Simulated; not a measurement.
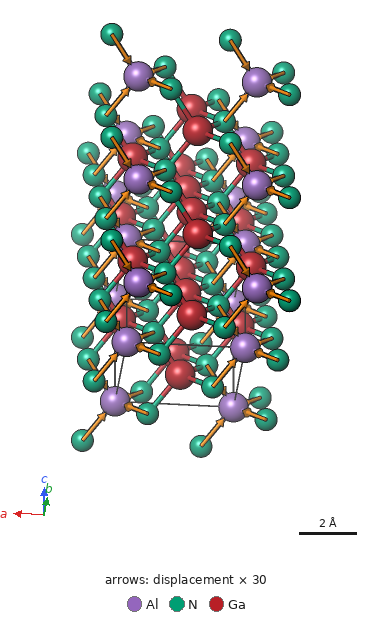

This is a relaxation of a crystal of AlGa3N4 (a generated structure, set up in P-43m). The starting structure is drawn; orange arrows show the displacements (the part carried along by the change of the cell is left out), 30 times their true length.

Style: ball-and-stick. Shown: the cell of the calculation, repeated 1 × 2 × 2 with one cell outlined, from a free direction.

All numbers below come from DFT, PBE, plane waves, PAW.

Input
```yaml
crystal:
  lattice:
    - [4.1853275714, 0.0, 0.0]
    - [0.0, 4.1853275714, 0.0]
    - [0.0, 0.0, 4.1853275714]
  atoms:
    - { symbol: Al, position: [0.0, 0.0, 0.0] }
    - { symbol: "N", position: [0.25, 0.25, 0.25] }
    - { symbol: Ga, position: [0.5, 0.5, 0.0] }
    - { symbol: "N", position: [0.75, 0.75, 0.25] }
    - { symbol: Ga, position: [0.5, 0.0, 0.5] }
    - { symbol: "N", position: [0.75, 0.25, 0.75] }
    - { symbol: Ga, position: [0.0, 0.5, 0.5] }
    - { symbol: "N", position: [0.25, 0.75, 0.75] }
kpoints:
  mp_grid: { grid: [6, 6, 6] }
hamiltonian:
  xc: pbe
scf:
  occupations: { method: fermi_dirac, width: 0.02 }
relax:
  f_tol: 0.005
  cell: {}
```

Launched with:
```bash
dft run input.yaml --threads 4 --pin off --max-ram 6451MiB --backend cpu --events-out ev --progress --plain --runs-dir out
```

Question: Which element moves most?

Answer: Nitrogen: up to 0.045 Å, against 0.000 Å for gallium.

Question: What happened in the run?

Answer: The energy falls by 3.202 eV per cell of the calculation in 6 accepted moves (8 points after the start). The largest force component goes from 0.95 to 0.0013 eV/Å. The pressure goes from 65.07 to 0.02 GPa. At 2 points the geometry stayed and the basis and grid were re-selected for the new cell (energy shift of 0.160 eV per cell of the calculation at most each time). The largest moves relative to the cell, 0.045 Å, are those of N2, N4, N6 and N8. N4 goes along [1 1 −1]. Ga and Al stay in place. The drawn cell changes as follows: a = b = c 4.185 → 4.511 Å (+7.8 %); the volume changes by +25.2 %. Some distances before and after: Ga3–N4 1.812 → 1.969 Å, Al1–N2 1.812 → 1.908 Å. Bond angles that change, for instance: N2–Ga7–N8 109.5° → 111.9°. The space group stays P-43m (No. 215).

Cost: the PBE relaxation behind this (8 atoms in its input) took 13 s of wall time on 4 threads of Arm Neoverse V2, with a peak memory of 0.38 GiB. The host was shared, and the program was a development build.
